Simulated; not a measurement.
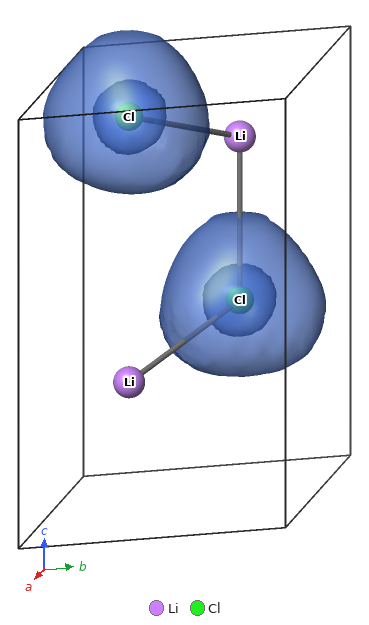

*LiCl. Isosurface of the electron localisation function at 0.8 (blue), seen slightly off an axis. Only the valence region is drawn (cores and ρ < 0.01 e/Å³ removed). Sticks mark near contacts.*

Space group P6₃mc; a structure generated by program, which may or may not match a known phase.

Computed with an electronic-structure code, DFT HSE06, scalar-relativistic, plane waves, PAW.

Core electrons are frozen (PAW), and the valence fields are smoothed inside the atomic spheres.

### Describe the localisation domains.

At this value the surface marks out two regions wrapped around Cl (the valence shell of each), counted in one cell of 4 atoms. Regions shared between cells count once.

Values along some short contacts:
Li–Cl (2.39 Å): the ELF peaks at about 0.90 in the valence shell of Cl, 0.9 Å from its nucleus, and falls to about 0 next to Li: a largely ionic contact.

### Does the calculation make it a metal, or give it a gap?

It is gapped, with a Kohn–Sham gap of 7.3 eV on the k-point mesh (the band edges may lie off the mesh, which would make the gap smaller).

Cost: the HSE06 single point behind this (4 atoms in its input) took 8.2 min (wall time) on one thread of Arm Neoverse V2, with a peak memory of 1.6 GiB. Command: `dft run input.yaml --threads 1 --pin off --max-ram 2560MiB --backend cpu --events-out ev --progress --plain --runs-dir out`. The host was shared with other jobs. The program was a development build.
